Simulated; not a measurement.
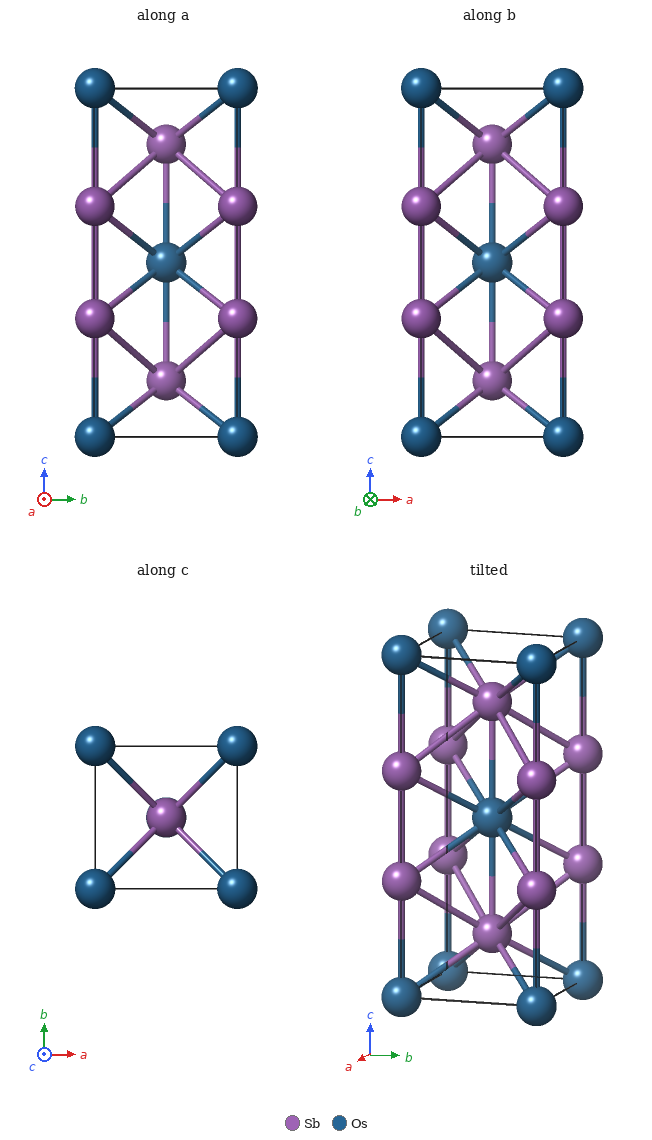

This ball-and-stick model is shown along the a axis, along the b axis, along the c axis and slightly off an axis. The outline marks the drawn cell (a repeat of the simulation cell).

Lattice parameters: a = 3.563 Å, b = 3.581 Å, c = 8.744 Å, α = 90.00°, β = 90.00°, γ = 90.00°. Put a along x and b in the xy plane.

**Set out the cell and atoms as a POSCAR file, with free fractional coordinates to two decimals.**

```
Sb Os
1.0
     3.563    0.000    0.000
     0.000    3.581    0.000
     0.000    0.000    8.744
Sb Os
4 2
Direct
  0.00 0.00 0.66
  0.00 0.00 0.34
  0.50 0.50 0.16
  0.50 0.50 0.84
  0.00 0.00 0.00
  0.50 0.50 0.50
```

Provenance: a generated cell, made by putting these elements into a known structure type (the compound may or may not exist in this form); not relaxed. It went into a calculation with the program.

At this level of theory the cell isn't at rest (compressed, at 17 GPa and force components up to 0.8 eV/Å), so its distances can differ from those at equilibrium, the more so the softer the solid.

Cost: the run behind this (3 atoms in its input) took 68 s on one thread (processor not recorded). The program was a development build.
